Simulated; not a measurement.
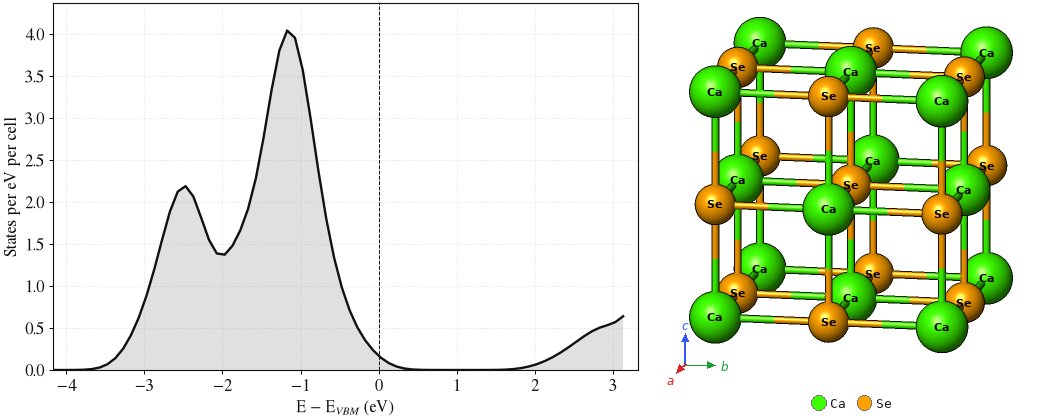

Density of states, beside the structure. Energies are counted from the top of the valence band. The DOS curve is built from the levels of the k mesh with Gaussians 0.55 eV wide, which also blur the band edges; ripples of that width can come from the mesh.

System: rocksalt CaSe, space group Fm-3m (No. 225), 2 atoms in the primitive cell, relaxed with r2SCAN.

```
Ca Se
1.0
     0.00000    2.96754    2.96754
     2.96754    0.00000    2.96754
     2.96754    2.96754    0.00000
Ca Se
1 1
Direct
  0.00000 0.00000 0.00000
  0.50000 0.50000 0.50000
```

Level of theory: PBE, built-in PAW set, no spin polarisation, no spin-orbit coupling, 8×8×8 k mesh, 420 eV cutoff, Fermi-Dirac smearing of 0.02 eV.

Metal or insulator, going by the density of states?

Answer. There is a gap; over the k points computed it is 2.06 eV (indirect; the smallest direct gap on the k mesh is 2.98 eV).

Where is the tallest peak of the filled states in the window?

Answer. Within the window shown, the tallest peak of the filled states lies 1.2 eV under the valence-band top, at about 4 states per eV and cell.

Spin-orbit coupling is left out, which matters for Se. LDA, GGA and most meta-GGA functionals understate gaps.

The PBE band structure behind this (2 atoms in its input) needed 1.6 s of wall time on 2 threads of Arm Neoverse V1. Command: `dft run input.yaml --threads 2 --pin off --max-ram 2211MiB --backend cpu --events-out ev --progress --plain --runs-dir out`. The host was shared, so the time is rough. The program was a development build.
